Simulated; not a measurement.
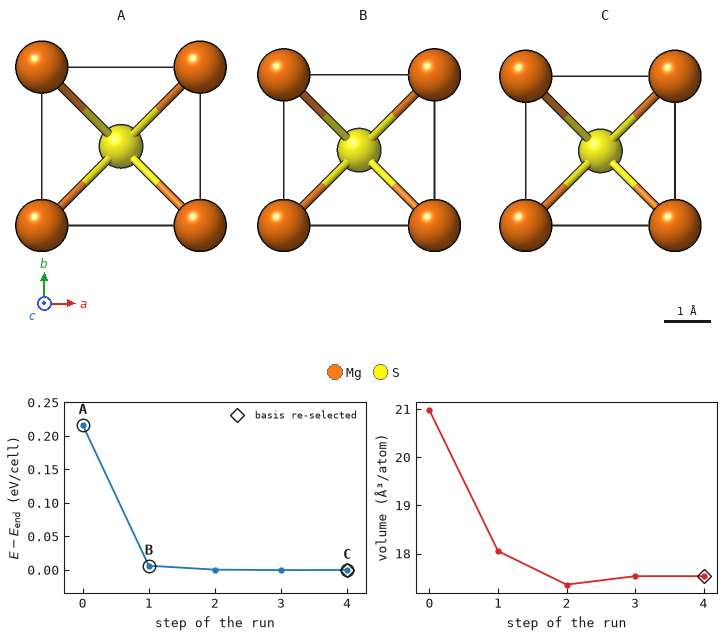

Frames of a relaxation of a crystal of MgS (a generated structure, set up in Pm-3m) (coarse preliminary run), marked on the history of the run. Style: ball-and-stick. Shown: the cell of the calculation, along the c axis.

These are results of an electronic-structure code, DFT PBE, scalar-relativistic, plane waves, PAW, not measurements. (plane-wave cutoff 420 eV; k-point mesh 6 × 6 × 6; occupations gaussian; smearing width 0.1 eV; no spin polarisation; cell and atoms relaxed; force threshold 0.04 eV/Å; at most 70 steps)

Describe the path.

The atoms keep their places relative to the cell (all moves are under 0.005 Å). The volume changes by −16.4 %, with a = b = c 3.475 → 3.273 Å (−5.8 %). Among the contacts that change: Mg–S 3.009 → 2.834 Å. The space group stays Pm-3m (No. 221). The energy falls by 0.216 eV per cell of the calculation in 3 accepted moves (4 points after the start). All forces vanish by symmetry, so only the cell relaxes. Pressure: −8.61 GPa at the start and −0.02 GPa at the end. At 1 point the geometry stayed and the basis and grid were re-selected for the new cell (energy shift of 0.2 meV per cell of the calculation at most each time). The run took 8.9 s on 1 thread of Intel(R) Xeon(R) Processor @ 2.50GHz (Skylake/Cascade Lake), with other jobs on the host, peak memory 0.31 GiB. Energy changes below include the shifts from bases selected anew. From step 0 to 1: volume −13.9 %, energy −0.210 eV per cell of the calculation. From step 1 to 4: volume −2.9 %, energy −6.3 meV per cell of the calculation.

```csv
step,"E − E(0), meV/atom","pressure, GPa","volume, Å³/atom",note
0,0.00,-8.61,20.972,
1,-105.06,-1.93,18.052,
2,-107.99,0.67,17.355,
3,-108.33,-0.03,17.531,
4,-108.23,-0.02,17.531,"same geometry, new basis"
```
